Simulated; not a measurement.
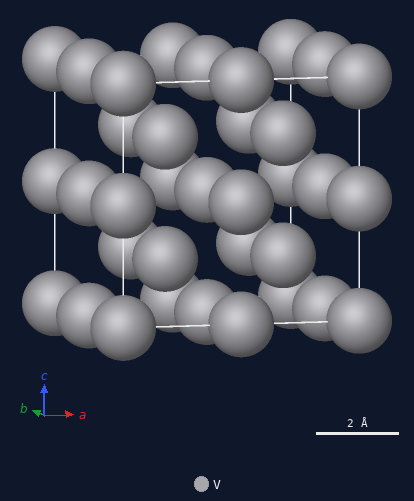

Starting frame of a dynamics run of a 16-atom cell of V. The cell was cut from the bcc crystal. A spheres-only model of the simulation cell, seen slightly off an axis.

Computed with DFT PBEsol, scalar-relativistic, plane waves, PAW.

Input
```yaml
crystal:
  lattice:
    - [6.04, 0.0, 0.0]
    - [0.0, 6.04, 0.0]
    - [0.0, 0.0, 6.04]
  atoms:
    - { symbol: V, position: [0.0, 0.0, 0.0] }
    - { symbol: V, position: [0.5, 0.0, 0.0] }
    - { symbol: V, position: [0.0, 0.5, 0.0] }
    - { symbol: V, position: [0.0, 0.0, 0.5] }
    - { symbol: V, position: [0.25, 0.25, 0.25] }
    - { symbol: V, position: [0.5, 0.5, 0.0] }
    - { symbol: V, position: [0.5, 0.0, 0.5] }
    - { symbol: V, position: [0.75, 0.25, 0.25] }
    - { symbol: V, position: [0.0, 0.5, 0.5] }
    - { symbol: V, position: [0.25, 0.75, 0.25] }
    - { symbol: V, position: [0.25, 0.25, 0.75] }
    - { symbol: V, position: [0.5, 0.5, 0.5] }
    - { symbol: V, position: [0.75, 0.75, 0.25] }
    - { symbol: V, position: [0.75, 0.25, 0.75] }
    - { symbol: V, position: [0.25, 0.75, 0.75] }
    - { symbol: V, position: [0.75, 0.75, 0.75] }
basis:
  ecutwfc: 420.0
kpoints:
  mp_grid: { grid: [2, 2, 2] }
hamiltonian:
  xc: pbesol
scf:
  occupations: { method: fermi_dirac, width: 0.17 }
  lower_state_search: "off"
md:
  timestep: 4.5
  n_steps: 210
  ensemble: nvt_langevin
  temperature: 2000.0
  initial_velocities: maxwell_boltzmann
  seed: 946995
  friction: 0.02
```

Run as
```bash
dft run input.yaml --threads 2 --pin off --max-ram 5120MiB --backend cpu --events-out ev --progress --plain --runs-dir out
```

### What does the trajectory do?

Over the second half the temperature averages 1911 K (spread ±432 K). The potential energy in the second half lies on average 248 meV per atom above the first frame. Root-mean-square distances from the starting positions over the second half, with the common drift of all atoms taken out: V 0.28 Å. That is small against the typical shortest distance between atoms in the first frame, about 2.6 Å: the atoms vibrate about their sites and the arrangement holds.

Along the run (each row but the first and the last is the mean over the interval that it begins):

```
time (fs)  potential energy (meV/atom)  T (K)
      0.0                          0.0   1875
    157.5                        319.1   2311
    315.0                        250.2   1885
    472.5                        199.2   1709
    630.0                        305.7   2348
    787.5                        242.4   1683
    945.0                        175.9   1640
```

The paths of the atoms:

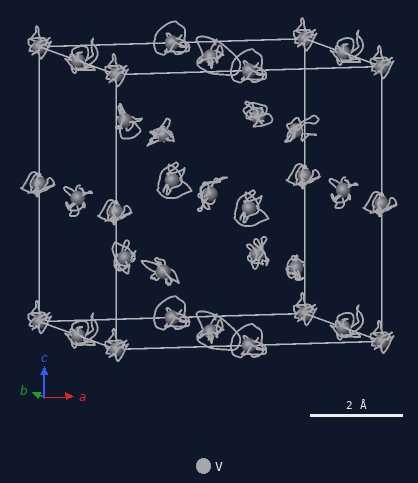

Limits of the set-up: the k-point mesh may be coarse for a cell with partly filled bands.

Cost: 12 min on 2 threads of Intel(R) Xeon(R) 6975P-C (Granite Rapids), with other jobs on the host, peak memory 0.96 GiB.
